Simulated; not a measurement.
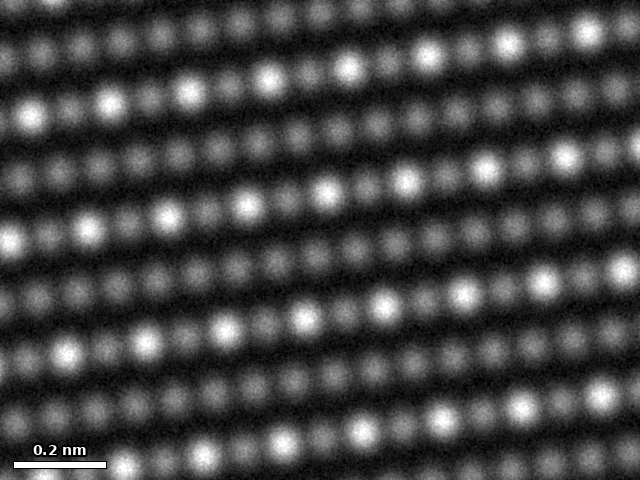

Dark-field STEM-like image of Mn$_{3}$RhN (Pm-3m, No. 221) along [221]. The image is simulated as a sum over atoms of Z^1.7, blurred by a 0.53 Å probe (no channelling). The display is stretched by a gamma of 0.65; percentages refer to the linear signal. Shot noise was added. Atomic positions: coordinates from a relaxation (final pressure about 5 GPa) with DFT, PAW plane waves, pbe, spin-orbit; the starting structure was generated, so it need not be a known form of this composition.

Question: Interpret the image.

Answer: The columns repeat on a centred rectangular net of 1.76 × 5.28 Å (plane group c2mm). The brightest columns hold 1 Rh per repeat; in falling brightness follow 1 Mn + 1 N (about 40 %), 1 Mn (about 35 %). Brightness is counted from the darkest point of the image. The shortest distance between visible columns is 0.88 Å in projection. Along the beam the structure repeats every 11.20 Å (by the cell; the image doesn't show it).

| column | atoms along the beam per repeat | peak brightness |
| --- | --- | --- |
| Rh | 1 Rh | 100 % |
| Mn + N | 1 Mn, 1 N | 40 % |
| Mn | 1 Mn | 35 % |

The run behind this (5 atoms in its input) needed 2 min of wall time on 2 threads of Arm Neoverse V2, with a peak memory of 0.67 GiB. Command: `dft run input.yaml --threads 2 --pin off --max-ram 2560MiB --backend cpu --events-out ev --progress --plain --runs-dir out`. The host was shared, and the program was a development build.
